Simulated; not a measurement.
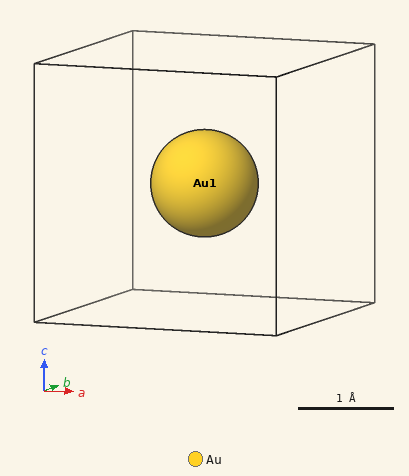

Figure 1. The input geometry of run 1 (ball-and-stick view of the cell of the calculation, seen slightly off an axis; atoms are numbered from 1 in the order of the input). An atom can appear more than once, as a periodic image. Near neighbours in the periodic cell (some may lie outside the picture): Au has 6 Au at 2.75 Å.

## What a change does: geometry relaxation on Au

System: Au (Pm-3m, 1 atom in the cell).
Method of run 1: Kohn-Sham DFT of a periodic cell, LDA, built-in PAW, no spin polarisation.

The structure was built on a prototype by a generator; it need not be a known phase. Text and figures count atoms from 1; the logs count them from 0 in places.

### Input file, run 1
```yaml
crystal:
  lattice:
    - [2.74841, 0.0, 0.0]
    - [0.0, 2.74841, 0.0]
    - [0.0, 0.0, 2.74841]
  atoms:
    - { symbol: Au, position: [0.5, 0.5, 0.5] }
hamiltonian:
  xc: lda
  pseudopotentials: { kind: paw }
kpoints:
  mp_grid: { grid: [10, 10, 10] }
scf:
  occupations: { method: fermi_dirac, width: 0.05 }
output:
  forces: true
  stress: true
  eigenvalues: true
  write_density: true
  write_potential: true
  elf: true
  volumetric_format: npy
relax:
  f_tol: 0.01
  max_steps: 40
  cell: { stress_tol: 0.05 }
```

Command:
```bash
dft run input.yaml --threads 2 --pin off --max-ram 5632MiB --backend cpu --events-out ev --progress --plain --runs-dir out
```

Hardware: 2 threads of Arm Neoverse V2, 24 GiB of memory available, shared host.

### Output, shortened to warnings, some set-up lines, iterations and results (run 1)
```
Basis set: ecut = 420 eV, 437 PW (Γ)
Symmetry: 48 space group operations
k-points: 56 of 1000
Initial density: superposition of atomic densities (neutral atoms: chi_scale 0, normalization atom), corrected by the library's trained network
[...]
SCF iter   1: F=—  HF=-12864.611323 eV  |F-HF|=—  |Δ(HF+E_count)|=         —  Δρ=4.64e-3  dr2=2.59e-3  ethr=1.77e-3  ⟨swp⟩=5.3  Hψ=4111  notcnv=0
SCF iter   2: F=—  HF=-12864.611091 eV  |F-HF|=—  |Δ(HF+E_count)|=   2.32e-4  Δρ=2.09e-3  dr2=3.04e-4  ethr=1.36e-5  ⟨swp⟩=2.1  Hψ=1473  notcnv=0  defer=1
SCF iter   3: F=—  HF=-12864.611000 eV  |F-HF|=—  |Δ(HF+E_count)|=   9.13e-5  Δρ=9.86e-4  dr2=5.24e-5  ethr=1.60e-6  ⟨swp⟩=2.8  Hψ=1254  notcnv=0  defer=1
SCF iter   4: F=—  HF=-12864.610988 eV  |F-HF|=—  |Δ(HF+E_count)|=   1.15e-5  Δρ=3.87e-4  dr2=8.92e-6  ethr=2.76e-7  ⟨swp⟩=1.0  Hψ=763  notcnv=0  defer=1
SCF iter   5: F=—  HF=-12864.610987 eV  |F-HF|=—  |Δ(HF+E_count)|=   1.30e-6  Δρ=7.23e-5  dr2=3.50e-7  ethr=4.69e-8  ⟨swp⟩=1.3  Hψ=842  notcnv=0  defer=1
[... 33 lines ...]
SCF iter   3: F=—  HF=-12864.672676 eV  |F-HF|=—  |Δ(HF+E_count)|=   6.90e-8  Δρ=2.63e-5  dr2=9.23e-8  ethr=1.12e-9  ⟨swp⟩=2.3  Hψ=1132  notcnv=0
SCF iter   4: F=—  HF=-12864.672676 eV  |F-HF|=—  |Δ(HF+E_count)|=   2.13e-8  Δρ=5.11e-6  dr2=8.29e-10  ethr=4.86e-10  ⟨swp⟩=2.6  Hψ=1279  notcnv=0
SCF iter   5: F=-12864.672676 eV  HF=-12864.672676 eV  |F-HF|=3.64e-12  |Δ(HF+E_count)|=  4.84e-10  Δρ=1.42e-7  dr2=1.73e-12  ethr=1.00e-12  ⟨swp⟩=4.3  Hψ=3440  notcnv=0
SCF 6 converged in 5 iterations: F = -12864.672676 eV  dr2 = 1.73e-12
relax step   6: F+E_penalty+E_count = -12864.67267630 eV  Δ(F+E_penalty+E_count) = +4.233e-4 eV  max|allowed force component| = 0.000e0 eV/Å  Δτ_max = 0.0000 Å  P = +0.013 …
basis re-selected at this cell: Δ(F+E_penalty+E_count) = +4.233e-4 eV, ΔP = +0.009 GPa vs the last step (what re-selecting the basis moved, of the pressure what is left beyond the Pulay correction that the steps carried, after the strain that the cell walked since its last selection, with what the …
SCF converged after 5 iterations
Free energy (F): -12864.672676 eV
Harris-Foulkes:  -12864.672676 eV  (|F-HF|=3.64e-12)
Internal energy: -12864.668237 eV  (E = F + TS)
E sigma→0 (E₀):  -12864.670457 eV
Entropy (-TS):   -0.004439 eV (-4.439 meV/atom)
Fermi energy:    17.129810 eV
--- Per-component energies (eV) ---
  E_band       = -264.197303
  E_kinetic    = 605.665620
  E_local      = -1963.073783  (includes V_loc(G=0)·N_el)
  E_nonlocal   = 80.757944
  E_hartree    = 827.357532
  E_xc         = -226.768572
  E_vxc        = -275.082055  (∫ρ·V_xc dr)
  E_paw        = -9423.347513  (= ΣΔE_a)
  E_vpaw       = -367.181315  (= ΣTr[D̂ρ^β])
  E_aug_tail   = 0.001283  (compensation charges beyond the density's cutoff)
  E_ewald      = -2765.783467
  E_core_change = 0.522718  (= ΣΔE_core)
  E_smearing   = -0.004439  (= −TS)
  E_closure    = -0.000000  (closes the sum)
  Σ components = -12864.672676   (vs F -12864.672676, Δ=0.00e0)
--- Forces (eV/Å), atoms counted from 1 ---
  atom   1  Au     0.00000000    -0.00000000    -0.00000000
  max |Σ_I F_I| component: 8.41e-30 eV/Å
--- Stress (GPa, compression-positive) ---
        0.012634       0.000000       0.000000
        0.000000       0.012634       0.000000
        0.000000       0.000000       0.012634
  P = ⅓ Tr σ = 0.0126 GPa (0.126 kbar)
--- Relaxed structure (5 steps of the walk, 5 accepted, 1 SCFs on fresh bases) ---
  F+E_penalty+E_count = -12864.67267630 eV   max|allowed force component| = 0.000e0 eV/Å   (the final SCF, on the basis selected at the relaxed cell)
  cell:  # Å, volume = 18.9560 Å³
    - [2.6663410690477276, 1.147533258530728e-33, -5.095689644524561e-34]
    - [1.147533258530728e-33, 2.6663410690477276, -6.419766481290786e-35]
    - [-5.095689644524561e-34, -6.419766481290786e-35, 2.6663410690477276]
  atoms:
[...]
```

For run 2 the input was changed thus:
```diff
-  xc: lda
+  xc: pbe
```

What does this change do to the results?

The total energies belong to different methods, so their difference says nothing on which is more stable or more accurate. The volume per atom goes from 18.96 to 20.81 Å³. The functional changes from LDA to PBE. The SCF takes 19 iterations over all geometry steps against 31.

### Output, shortened to warnings, some set-up lines, iterations and results (run 2)
```
Basis set: ecut = 420 eV, 437 PW (Γ), exchange–correlation on 40×40×40 points (8 copies of the dense FFT grid, shifted against one another)
Symmetry: 48 space group operations
k-points: 56 of 1000
Initial density: superposition of atomic densities (neutral atoms: chi_scale 0, normalization atom), corrected by the library's trained network
[...]
SCF iter   1: F=—  HF=-13149.119532 eV  |F-HF|=—  |Δ(HF+E_count)|=         —  Δρ=3.98e-3  dr2=2.74e-3  ethr=1.77e-3  ⟨swp⟩=5.3  Hψ=4114  notcnv=0
SCF iter   2: F=—  HF=-13149.119385 eV  |F-HF|=—  |Δ(HF+E_count)|=   1.47e-4  Δρ=1.56e-3  dr2=3.14e-4  ethr=1.44e-5  ⟨swp⟩=2.5  Hψ=1711  notcnv=0  defer=2
SCF iter   3: F=—  HF=-13149.119342 eV  |F-HF|=—  |Δ(HF+E_count)|=   4.38e-5  Δρ=7.11e-4  dr2=2.31e-5  ethr=1.65e-6  ⟨swp⟩=2.2  Hψ=1125  notcnv=0  defer=2
SCF iter   4: F=—  HF=-13149.119375 eV  |F-HF|=—  |Δ(HF+E_count)|=   3.30e-5  Δρ=3.58e-5  dr2=2.43e-7  ethr=1.21e-7  ⟨swp⟩=2.0  Hψ=1149  notcnv=0  defer=2
SCF iter   5: F=-13149.119375 eV  HF=-13149.119375 eV  |F-HF|=7.44e-10  |Δ(HF+E_count)|=   1.95e-7  Δρ=4.60e-6  dr2=2.83e-9  ethr=1.28e-9  ⟨swp⟩=2.0  Hψ=1051  notcnv=0  …
[... 17 lines ...]
SCF iter   2: F=—  HF=-13149.119398 eV  |F-HF|=—  |Δ(HF+E_count)|=   6.24e-6  Δρ=1.15e-6  dr2=4.11e-11  ethr=1.00e-12  ⟨swp⟩=2.2  Hψ=1338  notcnv=0
SCF iter   3: F=—  HF=-13149.119398 eV  |F-HF|=—  |Δ(HF+E_count)|=  4.91e-11  Δρ=2.26e-7  dr2=1.04e-11  ethr=1.00e-12  ⟨swp⟩=1.0  Hψ=784  notcnv=0
SCF iter   4: F=-13149.119398 eV  HF=-13149.119398 eV  |F-HF|=3.64e-12  |Δ(HF+E_count)|=  1.82e-12  Δρ=6.76e-8  dr2=3.02e-13  ethr=1.00e-12  ⟨swp⟩=5.8  Hψ=3474  notcnv=0
SCF 4 converged in 4 iterations: F = -13149.119398 eV  dr2 = 3.02e-13
relax step   4: F+E_penalty+E_count = -13149.11939825 eV  Δ(F+E_penalty+E_count) = -5.647e-6 eV  max|allowed force component| = 0.000e0 eV/Å  Δτ_max = 0.0000 Å  P = -0.001 …
basis re-selected at this cell: Δ(F+E_penalty+E_count) = -5.647e-6 eV, ΔP = -0.000 GPa vs the last step (what re-selecting the basis moved, of the pressure what is left beyond the Pulay correction that the steps carried, after the strain that the cell walked since its last selection, with what the …
SCF converged after 4 iterations
Free energy (F): -13149.119398 eV
Harris-Foulkes:  -13149.119398 eV  (|F-HF|=3.64e-12)
Internal energy: -13149.116052 eV  (E = F + TS)
E sigma→0 (E₀):  -13149.117725 eV
Entropy (-TS):   -0.003346 eV (-3.346 meV/atom)
Fermi energy:    15.400852 eV
--- Per-component energies (eV) ---
  E_band       = -290.909195
  E_kinetic    = 604.498890
  E_local      = -2091.134444  (includes V_loc(G=0)·N_el)
  E_nonlocal   = 73.974342
  E_hartree    = 879.070230
  E_xc         = -227.487539
  E_vxc        = -274.468009  (∫ρ·V_xc dr)
  E_paw        = -9706.787428  (= ΣΔE_a)
  E_vpaw       = -361.921807  (= ΣTr[D̂ρ^β])
  E_aug_tail   = 0.001393  (compensation charges beyond the density's cutoff)
  E_ewald      = -2681.251497
  E_smearing   = -0.003346  (= −TS)
  E_closure    = 0.000000  (closes the sum)
  Σ components = -13149.119398   (vs F -13149.119398, Δ=0.00e0)
--- Forces (eV/Å), atoms counted from 1 ---
  atom   1  Au     0.00000000    -0.00000000     0.00000000
  max |Σ_I F_I| component: 4.21e-30 eV/Å
--- Stress (GPa, compression-positive) ---
       -0.000977      -0.000000      -0.000000
       -0.000000      -0.000977       0.000000
       -0.000000       0.000000      -0.000977
  P = ⅓ Tr σ = -0.0010 GPa (-0.010 kbar)
--- Relaxed structure (3 steps of the walk, 2 accepted, 1 SCFs on fresh bases) ---
  F+E_penalty+E_count = -13149.11939825 eV   max|allowed force component| = 0.000e0 eV/Å   (the final SCF, on the basis selected at the relaxed cell)
  cell:  # Å, volume = 20.8060 Å³
    - [2.750402957065341, 2.5679065925163143e-34, -5.135813185032629e-34]
    - [0.0, 2.750402957065341, 0.0]
    - [-5.135813185032629e-34, 0.0, 2.750402957065341]
  atoms:
    - { symbol: Au, position: [0.49999999999999994, 0.49999999999999994, 0.49999999999999994] }
```

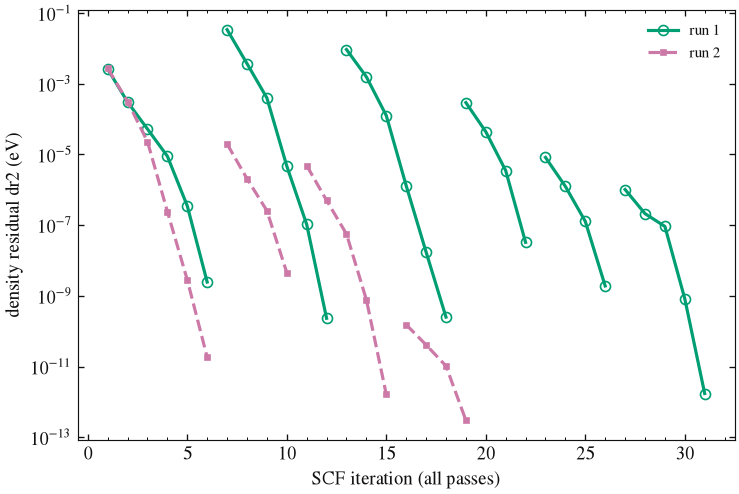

Figure 2. Convergence of the two runs: density residual dr2 against the SCF iteration. A break in a curve parts two SCF passes. Run 1 takes 31 iterations in all, and run 2 takes 19.

### The two runs side by side

| quantity | run 1 | run 2 |
| --- | --- | --- |
| outcome | converged | converged |
| free energy per atom (eV) | −12864.6727 | −13149.1194 |
| energy per atom, smearing taken to zero (eV) | −12864.6705 | −13149.1177 |
| gap on the mesh (eV) | 0.00 | 0.00 |
| pressure (GPa) | 0.01 | 0.00 |
| volume per atom (Å³) | 18.96 | 20.81 |
| largest force (eV/Å) | 0.000 | 0.000 |
| SCF iterations | 31 | 19 |
| irreducible k-points | 56 | 56 |
| wall time (shared host) | 2.9 s | 1.9 s |

For both runs: Spin–orbit coupling is left out, which matters for Au.
